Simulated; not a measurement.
System: Al2GaN3.

Input

```
crystal:
  lattice:
    - [-1.4634963642, 1.4634963642, 6.217221272]
    - [1.4634963642, -1.4634963642, 6.217221272]
    - [1.4634963642, 1.4634963642, -6.217221272]
  atoms:
    - { symbol: Al, position: [0.6677417547, 0.6677417547, 0.0] }
    - { symbol: Al, position: [0.3322582453, 0.3322582453, 0.0] }
    - { symbol: Ga, position: [0.0, 0.0, 0.0] }
    - { symbol: "N", position: [0.8304049313, 0.8304049313, 0.0] }
    - { symbol: "N", position: [0.5, 0.5, 0.0] }
    - { symbol: "N", position: [0.1695950687, 0.1695950687, 0.0] }
basis:
  ecutwfc: 420
kpoints:
  mp_grid: { grid: [12, 12, 12] }
hamiltonian:
  xc: pbe
scf:
  occupations: { method: gaussian, width: 0.02 }
output:
  forces: true
  stress: true
  eigenvalues: true
  write_density: true
  write_potential: true
  elf: true
  volumetric_format: npy
relax:
  adjacent_minimum: "off"
  f_tol: 0.01
  max_steps: 80
  cell: { stress_tol: 0.05 }
```

Run with:

```sh
dft run input.yaml --threads 1 --pin off --max-ram 2560MiB --backend cpu --events-out ev --progress --plain --runs-dir out
```

Below, planes, directions and counts refer to the conventional cell (a = 2.93 Å, b = 2.93 Å, c = 12.44 Å, α = 90.00°, β = 90.00°, γ = 90.00°).

The fields are those of the relaxed geometry.

Space group I4/mmm; a structure generated by program, which may or may not match a known phase.

Theory: DFT PBE, scalar-relativistic, plane waves, PAW.

### What will maps of the valence pseudo-density and electron localisation function show?

Al–N (2.02 Å): the density is about 0.52 e/Å³ at the midpoint; the ELF peaks at about 0.85 in the valence shell of N, 0.7 Å from its nucleus, and is about 0.80 at the midpoint.
Ga–N (2.07 Å): ρ is about 0.58 e/Å³ halfway; the ELF peaks at about 0.80 in the valence shell of N, 0.7 Å from its nucleus, and is about 0.35 at the midpoint.
Al–N (2.07 Å): the density is about 0.48 e/Å³ at the midpoint; the ELF peaks at about 0.85 in the valence shell of N, 0.8 Å from its nucleus, and is about 0.80 at the midpoint.

### Metal or insulator at this level of theory?

It is gapped, with a Kohn–Sham gap of 2.4 eV at the computed k-points, an upper bound to the gap of this method.

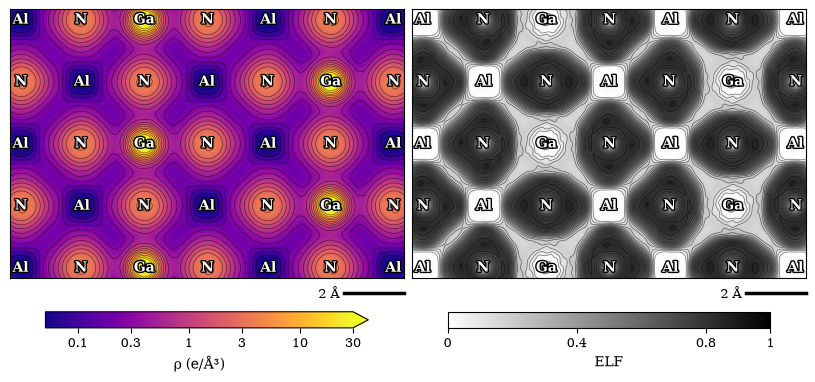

Computed valence pseudo-density and electron localisation function on the (110) plane of the conventional cell, in this order. 

Time and hardware: the PBE cell relaxation behind this (6 atoms in its input) took 32 s of wall time on one thread of Intel Xeon 6975P-C (Granite Rapids), with a peak memory of 0.51 GiB. The host was shared, so the time is rough. The program was a development build.
